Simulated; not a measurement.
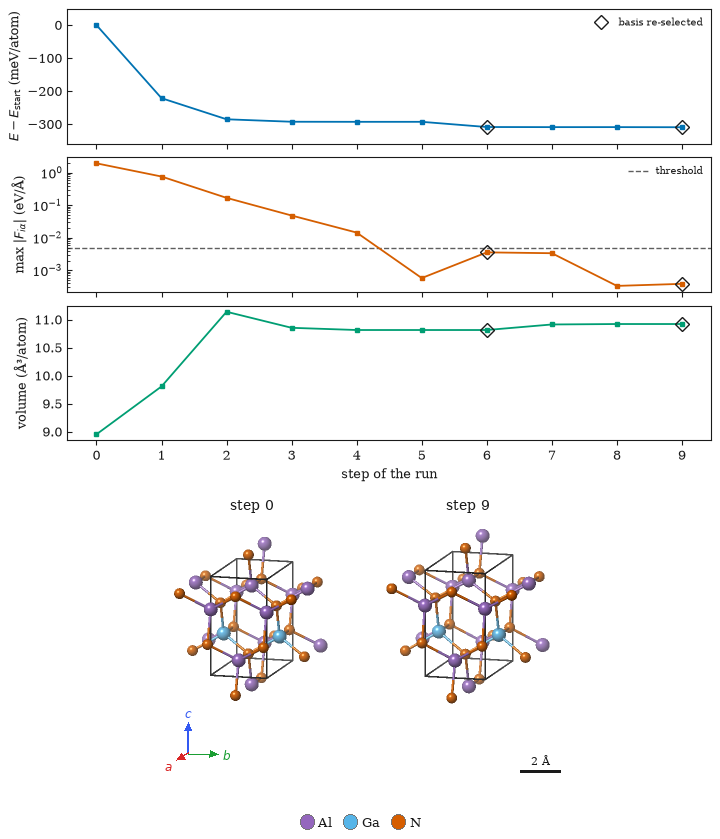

First and last geometry of a relaxation of crystalline Al3GaN4 (a generated structure, set up in Pm), with the history of the run. Style: ball-and-stick. Shown: the cell of the calculation, slightly off an axis.

All numbers below come from DFT, PBE, plane waves, PAW.

Input file:
```yaml
crystal:
  lattice:
    - [4.7954867476, 0.0, 0.0]
    - [0.0, 2.936611603, 0.0]
    - [0.0, 0.0, 5.0863604984]
  atoms:
    - { symbol: Al, position: [0.0, 0.0, 0.6666666667] }
    - { symbol: Al, position: [0.0, 0.5, 0.1666666667] }
    - { symbol: Al, position: [0.5, 0.5, 0.8333333333] }
    - { symbol: Ga, position: [0.5, 0.0, 0.3333333333] }
    - { symbol: "N", position: [0.625, 0.0, 0.6666666667] }
    - { symbol: "N", position: [0.625, 0.5, 0.1666666667] }
    - { symbol: "N", position: [0.125, 0.5, 0.8333333333] }
    - { symbol: "N", position: [0.125, 0.0, 0.3333333333] }
kpoints:
  mp_grid: { grid: [6, 8, 4] }
hamiltonian:
  xc: pbe
scf:
  occupations: { method: fermi_dirac, width: 0.02 }
relax:
  f_tol: 0.005
  cell: {}
```

Run as
```bash
dft run input.yaml --threads 4 --pin off --max-ram 6451MiB --backend cpu --events-out ev --progress --plain --runs-dir out
```

Did the run converge, and what did it change?

It converged. N8 moves most relative to the cell: 0.065 Å along −a. By element the largest moves are N 0.065 Å, Al 0.018 Å, Ga 0.008 Å. The drawn cell changes as follows: a 4.795 → 5.083 Å (+6.0 %), b 2.937 → 3.151 Å (+7.3 %), c 5.086 → 5.455 Å (+7.3 %); the volume changes by +22.0 %. Some distances before and after: Ga4–N8 1.798 → 1.979 Å, Ga4–N5 1.798 → 1.965 Å, Ga4–N6 1.798 → 1.951 Å, Al1–N5 1.798 → 1.918 Å. Bond angles that change, for instance: Al1–N8–Ga4 109.5° → 106.8°, Al3–N5–Al3 109.5° → 111.8°, N5–Al3–N5 109.5° → 111.8°. The space group stays Pm (No. 6). After 7 accepted moves (9 points after the start) the energy has fallen by 309 meV per atom. Largest force component: 1.9 eV/Å at the start, 0.00038 eV/Å at the end. The pressure goes from 56.52 to 0.02 GPa. The SCF was repeated twice at an unchanged geometry on a basis and grid sized afresh for the cell, which shifted the energy by 15.7 meV per atom at most. Cost: 31 s on 4 threads of Arm Neoverse V2, on a shared host, peak memory 0.45 GiB.
